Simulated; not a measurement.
Input file:

```
crystal:
  lattice:
    - [2.8471820029, 0.0, 0.0]
    - [-1.4235960345, 2.4657323933, 0.0]
    - [0.0, 0.0, 2.7397451611]
  atoms:
    - { symbol: Co, position: [0.0, 0.0, 0.5], spin: 2.0 }
    - { symbol: O, position: [0.66667, 0.33333, 0.0] }
hamiltonian:
  xc: pbe
  pseudopotentials: { kind: paw }
magnetization:
  spin_polarized: true
kpoints:
  mp_grid: { grid: [11, 11, 10] }
scf:
  occupations: { method: fermi_dirac, width: 0.05 }
output:
  forces: true
  stress: true
  eigenvalues: true
  write_density: true
  write_potential: true
  elf: true
  volumetric_format: npy
```

Launched as:

```sh
dft run input.yaml --threads 2 --pin off --max-ram 5632MiB --backend cpu --events-out ev --progress --plain --runs-dir out
```

Below, planes, directions and counts refer to the conventional cell (a = 2.85 Å, b = 2.85 Å, c = 2.74 Å, α = 90.00°, β = 90.00°, γ = 120.00°).

Space group P-6m2; a generated structure, not necessarily the stable one; computed pressure about −4 GPa in this cell; spin-polarised.

Method: Kohn-Sham DFT of a periodic cell, PBE, built-in PAW.

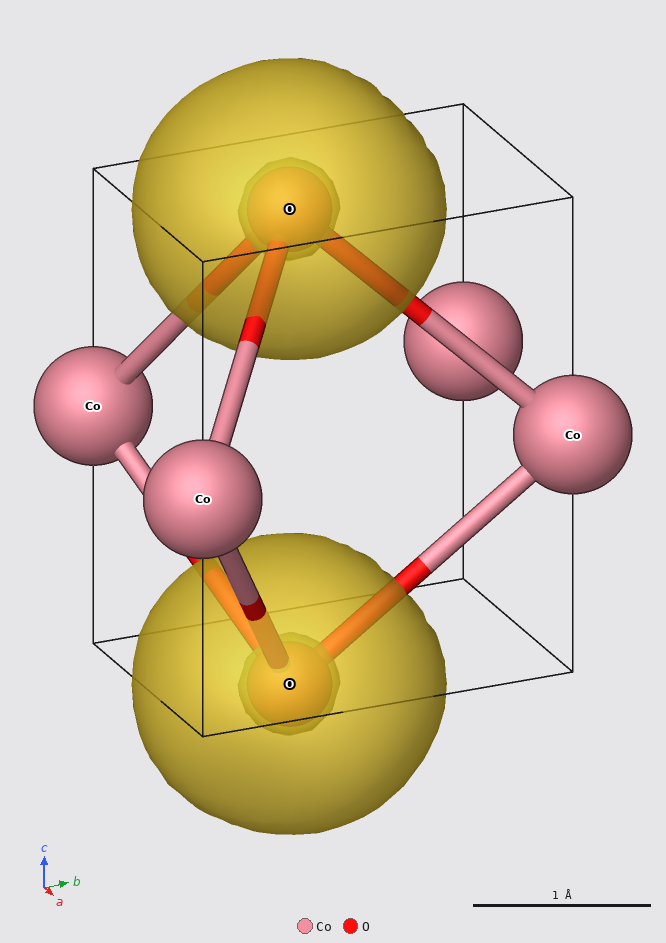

CoO. Isosurface of the electron localisation function at 0.6 (yellow), seen slightly off an axis. Only the valence region is drawn (cores and ρ < 0.01 e/Å³ removed). Sticks mark near contacts.

In a PAW calculation such maps are meaningful between the atoms, not at the nuclei.

> Where are the electrons localised?

The ELF exceeds this value in one region wrapped around O (its valence shell), counted in one cell of 2 atoms. Regions shared between cells count once. Profiles from the grid: Co–O (2.14 Å): the ELF peaks at about 0.80 in the valence shell of O, 0.6 Å from its nucleus, and is about 0.15 at the midpoint; no localised pair shows between them.

> Metal or insulator at this level of theory?

It has no gap at the Fermi level in this calculation; for some compounds with open d or f shells that is a failure of the functional, or of the magnetic order tried, and not a property.
